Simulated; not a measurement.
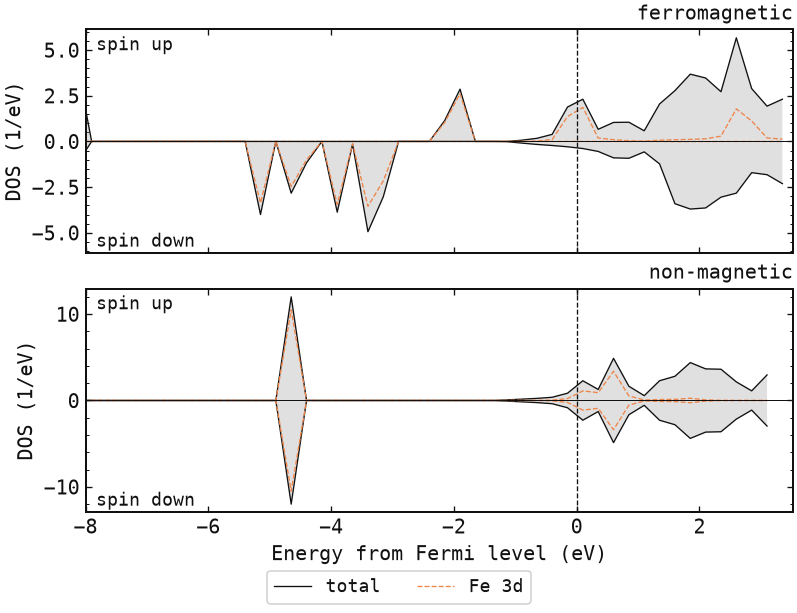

Spin-resolved densities of states of Rb$_{2}$NaFeF$_{6}$, space group P1, 10 atoms in the cell, a distorted cell, cell charge −2 e, in two magnetic states on the same cell (spin down negative; each from its own Fermi level; a run without spin polarisation is drawn as two equal halves). Computed with an electronic-structure code: DFT with r2SCAN, PAW plane waves, Ueff = 3.55 eV on Fe d; intersite V = 0.24 eV between Fe d and F p, spin-polarised, 4×4×4 k mesh, 500 eV cutoff.

How does the magnetic order change the electronic structure?

Ferromagnetic: net moment 3.5 μB, local moments 3.5 μB in all, metal; non-magnetic: metal.

Which of these states is lowest in energy?

The ferromagnetic one; the non-magnetic state lies 116 meV an atom higher. Other orders weren't compared here.

The cell carries a charge of -2 e on a uniform background.

Run times: of two timed runs behind this (inputs of 10 atoms), the shorter took 53 s of wall time and the longer 2.4 min, on 2 threads of Arm Neoverse V2. The hosts were shared, so the times are rough. The program was a development build.
